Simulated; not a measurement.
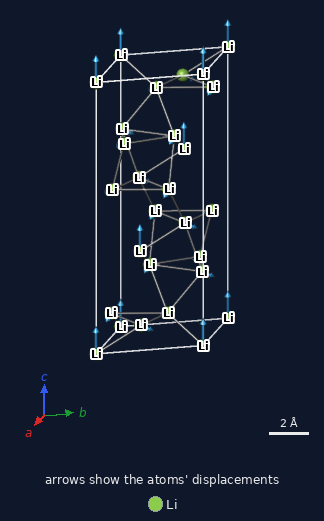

The lowest optical mode of crystalline Li (a generated structure), space group R-3 (No. 148), at the zone centre. Displacements are drawn as blue arrows; their common scale and sign are arbitrary. Style: ball-and-stick. Shown: the conventional cell (3 times the calculation's cell), slightly off an axis. Lengths and directions refer to the drawn axes.

Computed with an electronic-structure code, DFT PBE, scalar-relativistic, plane waves, PAW.

Input
```yaml
crystal:
  lattice:
    - [2.9215994208, 1.6867862121, 4.8609878154]
    - [-2.9215994208, 1.6867862121, 4.8609878154]
    - [0.0, -3.3735724241, 4.8609878155]
  atoms:
    - { symbol: Li, position: [0.5183669092, 0.0812076006, 0.672853409] }
    - { symbol: Li, position: [0.672853409, 0.5183669092, 0.0812076006] }
    - { symbol: Li, position: [0.0812076006, 0.672853409, 0.5183669092] }
    - { symbol: Li, position: [0.4816330908, 0.9187923994, 0.327146591] }
    - { symbol: Li, position: [0.327146591, 0.4816330908, 0.9187923994] }
    - { symbol: Li, position: [0.9187923994, 0.327146591, 0.4816330908] }
    - { symbol: Li, position: [0.0, 0.0, 0.0] }
basis:
  ecutwfc: 420
kpoints:
  mp_grid: { grid: [12, 12, 12] }
hamiltonian:
  xc: pbe
scf:
  occupations: { method: fermi_dirac, width: 0.15 }
output:
  eigenvalues: true
phonons:
  method: dfpt
  eigenvectors: true
```

Launched with:
```bash
dft run input.yaml --threads 1 --pin off --max-ram 2560MiB --backend cpu --events-out ev --progress --plain --runs-dir out
```

The frequencies depend somewhat on the k-mesh and the smearing.

Question: Is the structure stable against all modes at this point?

Answer: Yes: this softest mode has a real frequency, and so have all others here. That speaks for this wave vector alone: the rest of the zone wasn't checked in this run. This is the A_u mode at 4.3 meV, the lowest optical level, infrared-active by symmetry. The crystal is a metal, so free carriers screen the infrared response.

Run time: the PBE phonon run behind this took 15 min (wall time) on one thread of Intel Xeon 6975P-C (Granite Rapids), with a peak memory of 2.2 GiB. The host was shared, and the program was a development build.
